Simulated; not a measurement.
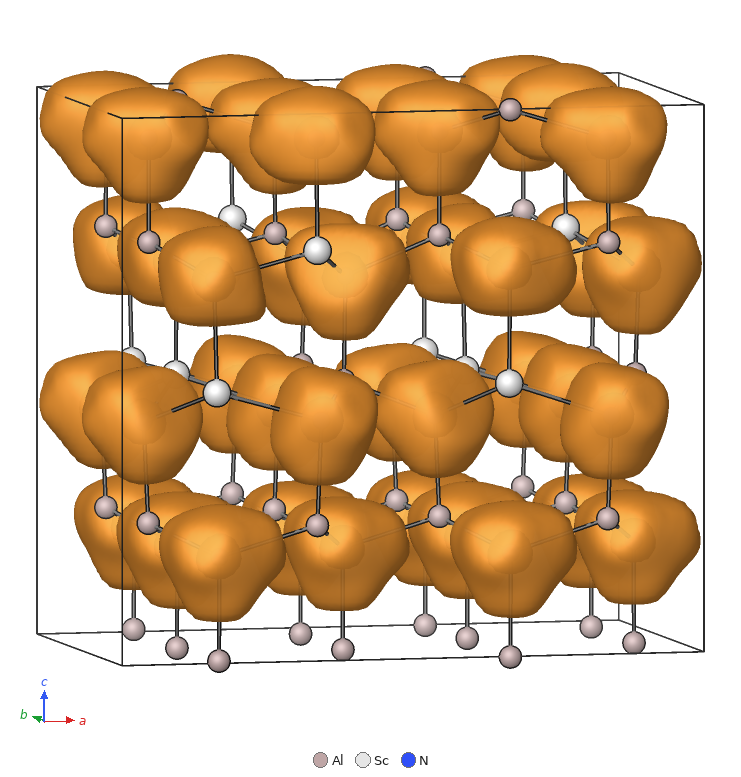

Figure. Sc$_{3}$Al$_{13}$N$_{16}$. Isosurface of the electron localisation function at 0.65 (orange), seen at an oblique angle. Only the valence region is drawn (cores and ρ < 0.01 e/Å³ removed). Sticks mark near contacts.

Space group Cm; a generated structure, not necessarily the stable one.

The calculation used DFT PBE, scalar-relativistic, plane waves, PAW.

Core electrons are frozen (PAW), and the valence fields are smoothed inside the atomic spheres.

Sc$_{3}$Al$_{13}$N$_{16}$, 64 atoms, a = 11.11 Å, b = 6.42 Å, c = 10.18 Å, α = 90.00°, β = 90.00°, γ = 90.00°.

> Identify the bonds, lone pairs and shells in this picture.

The surface consists of 32 regions on N in which the atom's valence shell and bonds are merged, counted in one cell of 64 atoms. Regions shared between cells count once.

Values along some short contacts:
Al–N (1.86 Å): the ELF peaks at about 0.90 in the valence shell of N, 0.8 Å from its nucleus, and is about 0.85 at the midpoint. Sc–N (2.01 Å): the ELF peaks at about 0.85 in the valence shell of N, 0.6 Å from its nucleus, and is about 0.25 at the midpoint; no shared electron pair shows on this line.

> Metal or insulator at this level of theory?

It is gapped, with a Kohn–Sham gap of 3.7 eV on the k-point mesh, an upper bound to the gap of this method.

Run time: the PBE cell relaxation behind this (32 atoms in its input) took 35 s (wall time) on 8 threads of Intel Xeon Platinum 8375C (Ice Lake), with a peak memory of 2.3 GiB. Command: `dft run input.yaml --threads 8 --pin off --max-ram 16384MiB --backend cpu --events-out ev --progress --plain --runs-dir out`. The host was shared with other jobs. The program was a development build.
